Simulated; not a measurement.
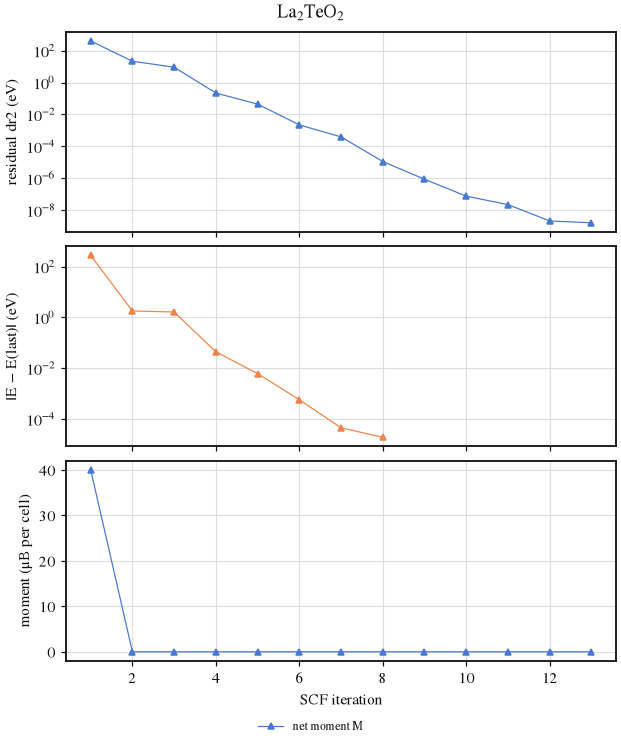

The plot shows the SCF iterations of a calculation: density residual dr2, distance of the Harris–Foulkes energy from its last value, magnetic moments. Energy differences below 3 × 10⁻⁶ eV aren't drawn. dr2 is the charge part; the magnetisation has a residual of its own.

La$_{2}$TeO$_{2}$ (5 atoms in the cell), run with an electronic-structure code.

```
crystal:
  lattice:
    - [-2.0411677425, 2.0411677425, 6.4799219722]
    - [2.0411677425, -2.0411677425, 6.4799219722]
    - [2.0411677425, 2.0411677425, -6.4799219722]
  atoms:
    - { symbol: La, position: [0.3419661009, 0.3419661009, 0.0] }
    - { symbol: La, position: [0.6580338991, 0.6580338991, 0.0] }
    - { symbol: O, position: [0.75, 0.25, 0.5] }
    - { symbol: O, position: [0.25, 0.75, 0.5] }
    - { symbol: Te, position: [0.0, 0.0, 0.0] }
basis:
  ecutwfc: 420
kpoints:
  mp_grid: { grid: [8, 8, 8] }
hamiltonian:
  xc: pbesol
scf:
  occupations: { method: gaussian, width: 0.02 }
  max_iter: 50
output:
  forces: true
  eigenvalues: true
  stress: true
magnetization:
  spin_polarized: true
  initial_magnetization: 40
```

Command:
```bash
dft run input.yaml --threads 8 --pin off --max-ram 14336MiB --backend cpu --events-out ev --progress --plain --runs-dir out
```

> Did the calculation converge?

It converged, after 13 iterations. The residual falls at every step.

> Read the residual at the first and at the last step drawn.

It starts near 400 and ends near 2 × 10⁻⁹ eV.

> How do the moments develop?

The net moment goes from 40.0 to 0.0 μB per cell, so the magnetism dies out.

> Is anything amiss with this input?

The input holds an odd setting (an impossible spin). The SCF closed; whether the result suffers can't be told from this run alone.

The run behind this (5 atoms in its input) took 20 s of wall time on 8 threads of AMD EPYC 7R43 (Zen 3), with a peak memory of 0.95 GiB. The host was shared with other jobs. The program was a development build.
